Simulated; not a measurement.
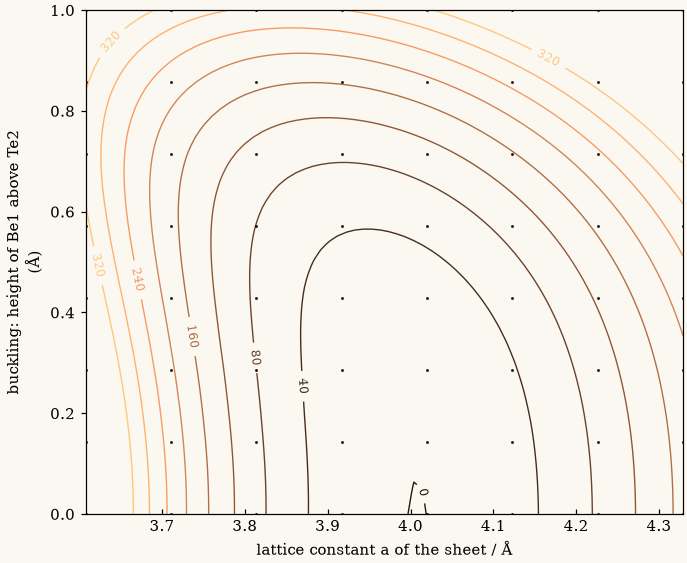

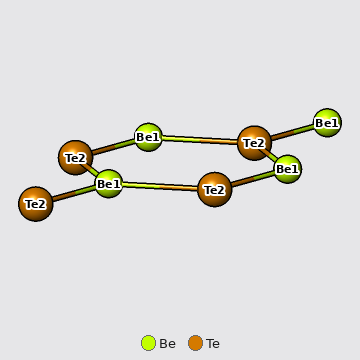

Energy landscape of a two-dimensional sheet of BeTe of the honeycomb type (2 atoms in the cell). The lattice constant and the buckling of a sheet are varied, nothing relaxed. First axis: lattice constant a of the sheet (both vectors scaled alike). Second axis: buckling: height of Be1 above Te2. The scan uses an 8 × 8 grid. Points are written as (first, second). Energies are in meV/atom, from the lowest grid point. Theory: DFT PBE+D3(BJ), scalar-relativistic, plane waves, PAW. Settings: cutoff 420 eV, k-mesh 9×9×1, gaussian smearing 0.02 eV, no spin polarisation.

The picture shows contour lines labelled in meV/atom (none above 320), dots at the grid points. Between grid points the surface is interpolated. The second picture is the structure at the lowest point.

What does the map say about the system?

Answer. The lowest grid point is at (4.020 Å, 0.000 Å). It lies on the edge of the map, which is a mirror line here (the flat sheet). The highest grid point, (4.329 Å, 1.000 Å), lies 559 meV/atom above the lowest.

Grid values (meV/atom):

| second ↓, first → | 3.608 | 3.711 | 3.814 | 3.917 | 4.020 | 4.123 | 4.226 | 4.329 |
| --- | --- | --- | --- | --- | --- | --- | --- | --- |
| 1.000 | 390 | 308 | 274 | 279 | 316 | 378 | 461 | 559 |
| 0.857 | 324 | 220 | 169 | 163 | 192 | 250 | 330 | 429 |
| 0.714 | 308 | 177 | 107 | 86 | 106 | 157 | 234 | 331 |
| 0.571 | 329 | 170 | 79 | 43 | 51 | 95 | 167 | 261 |
| 0.429 | 369 | 184 | 74 | 23 | 21 | 58 | 125 | 216 |
| 0.286 | 411 | 206 | 80 | 18 | 7 | 37 | 100 | 189 |
| 0.143 | 443 | 224 | 88 | 18 | 1 | 28 | 88 | 175 |
| 0.000 | 454 | 231 | 91 | 18 | 0 | 25 | 85 | 171 |

Each point was launched as `dft run input.yaml --threads 1 --pin off --max-ram 3072MiB --backend cpu --events-out ev --progress --plain --runs-dir out`. The whole map (64 points run) took 9.3 min on 1 thread of Arm Neoverse V1, on a shared host.
